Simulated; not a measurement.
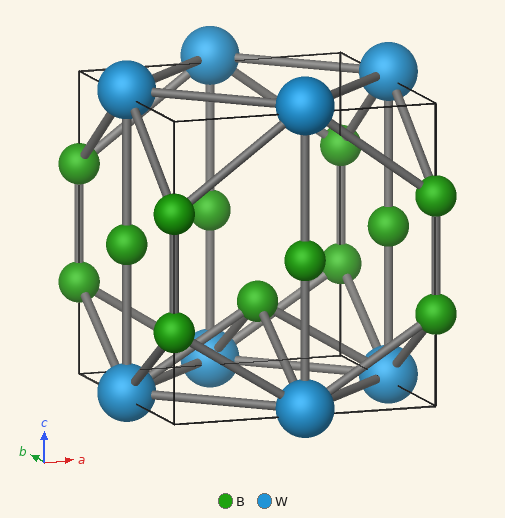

The image is a ball-and-stick drawing of a crystal, viewed slightly off an axis. Atoms at the boundary of the conventional unit cell (the box) are drawn once for each face, edge or corner they touch. Cell: a = 3.97 Å, b = 3.97 Å, c = 4.39 Å, α = 90.00°, β = 90.00°, γ = 90.00°.

The cell started as a random cell made by a generator, so it need not be a real form of the compound. Earlier steps of the study may have refined or changed the cell and positions. A calculation with the program used it as input.

### Describe the crystal.

The structure is one of B₅W₂. Its lattice is primitive tetragonal, its space group P4mm (No. 99). Counting shared atoms by their share gives 5 B, 2 W, or 7 atoms. Around each W lie eight B and four W (about 2.1 to 2.5 Å to B, 2.8 Å to W). The numbers of neighbours within bonding distance are B 2 to 5 (mean 3.6). The bonds build a three-dimensional framework.

Theory: DFT PBE, scalar-relativistic, plane waves, PAW. Numerical settings: E_cut = 420 eV, the zone sampled with 10×10×8 points, Gaussian smearing of 0.1 eV, no spin polarisation.

### Is the electronic structure metallic or gapped?

No gap: in this calculation bands cross the Fermi level.

### How charged are the atoms, by the Bader scheme?

B -0.44 to -0.17 e; W +0.75 e.

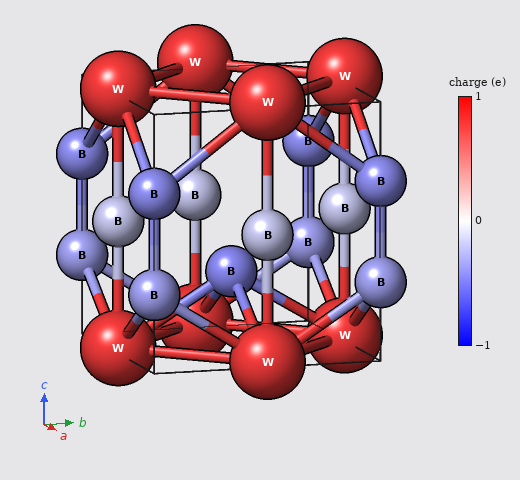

The atoms coloured by those charges. The run's cell of 7 atoms is drawn.

### Is this an equilibrium geometry for the method given?

Yes. All forces vanish to within 0.01 eV/Å. The pressure is 0.0 GPa, close to zero.

A run of the PBE single point behind this (7 atoms in its input) took 2.2 min of wall time on one thread of Intel Xeon 6975P-C (Granite Rapids), with a peak memory of 0.61 GiB. Launch command: `dft run input.yaml --threads 1 --pin off --max-ram 2560MiB --backend cpu --events-out ev --progress --plain --runs-dir out`. The host was shared with other jobs. The program was a development build.
